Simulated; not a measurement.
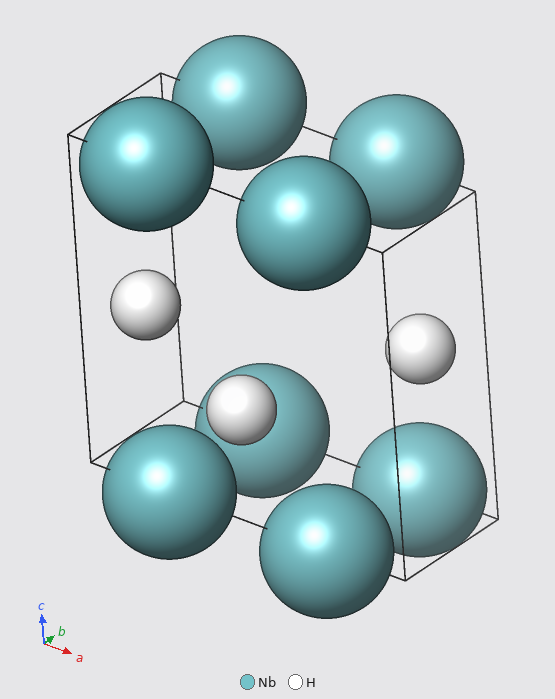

Spheres-only drawing of the structure, looking slightly off an axis. The parallelepiped is the simulation cell.

```
CELL_PARAMETERS angstrom
0.00000 0.00000 4.45203
2.74639 -2.74639 2.22602
2.74639 2.74639 -2.22602
ATOMIC_POSITIONS crystal
Nb 0.25000 0.00000 0.00000
Nb 0.75000 0.00000 0.00000
H 0.65430 0.50000 0.80860
H 0.15430 0.19140 0.50000
H 0.34570 0.50000 0.19140
H 0.84570 0.80860 0.50000
```

Calculation details: unnamed code, DFT, PAW plane waves, PBE; 420 eV cutoff, 7×7×7 k-mesh, tetrahedron occupations, no spin polarisation.

**What charge does Bader's analysis assign to each element?**

Nb +0.85 e; H -0.43 e.

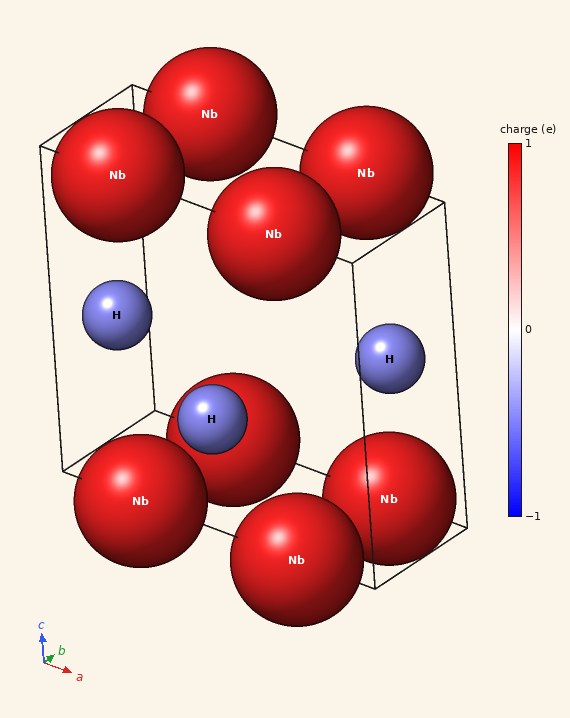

The atoms coloured by those charges.

Where the cell comes from: a generated cell, made by putting these elements into a known structure type (the compound may or may not exist in this form). No relaxation was applied. A calculation with the program used it as input.

Timing: the run behind this (6 atoms in its input) took 56 s of wall time on one thread (processor not recorded). The program was a development build.
